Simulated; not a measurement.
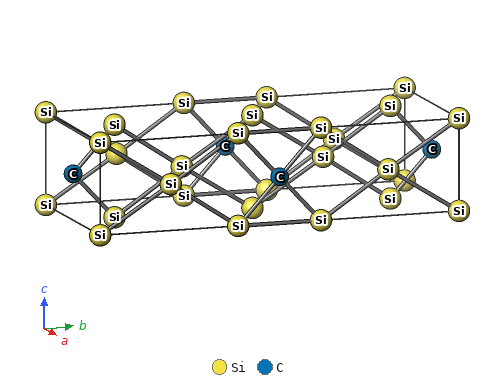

A ball-and-stick picture of a crystal structure, seen slightly off an axis. The edges of the conventional unit cell are marked. Cell: a = 4.95 Å, b = 11.41 Å, c = 2.83 Å, α = 90.00°, β = 90.00°, γ = 90.00°.

Starting structure: a structure type filled with these elements by a generator (whether the compound takes this form wasn't checked). Earlier steps of the study, as a rule a relaxation of our own, may have changed the cell and positions, so they can lie some per cent off the listed ones. It was the input of a calculation with the program.

Q: Notes on the structure:

A: The structure is one of Si5C. It belongs to space group Cmmm (No. 65) and has a base-centred orthorhombic lattice. Atoms per cell: 12 (10 Si, 2 C). The numbers of neighbours within bonding distance are Si 4 to 5 (mean 4.4) and C 4.

Theory: DFT PBE, scalar-relativistic, plane waves, PAW. Numerical settings: a 420 eV plane-wave basis, k-points about 0.17 Å⁻¹ apart, Gaussian smearing of 0.1 eV, no spin polarisation.

Q: Is the electronic structure metallic or gapped?

A: No gap: in this calculation bands cross the Fermi level.

Q: How charged are the atoms, by the Bader scheme?

A: Si -0.03 to +1.16 e; C -2.43 e.

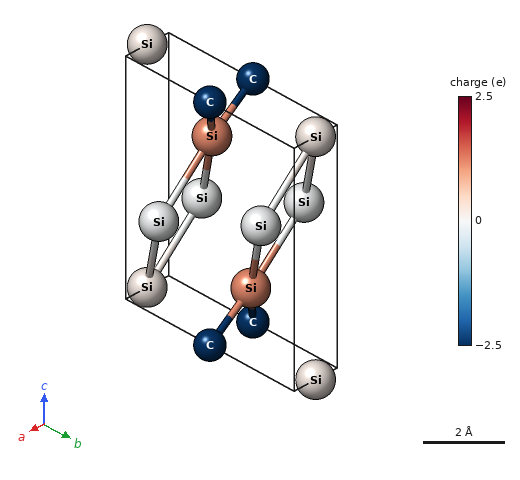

The atoms coloured by those charges. The run's cell of 6 atoms is drawn in a reduced setting, so axes and origin can differ from the first picture.

Q: Is this an equilibrium geometry for the method given?

A: Yes. All forces vanish to within 0.01 eV/Å. The pressure is 0.0 GPa, close to zero.

The PBE single point behind this (6 atoms in its input) needed 3.9 min of wall time on one thread of Intel Xeon at 2.5 GHz (Skylake/Cascade Lake), with a peak memory of 0.65 GiB. Command: `dft run input.yaml --threads 1 --pin off --max-ram 2560MiB --backend cpu --events-out ev --progress --plain --runs-dir out`. The host was shared with other jobs. The program was a development build.
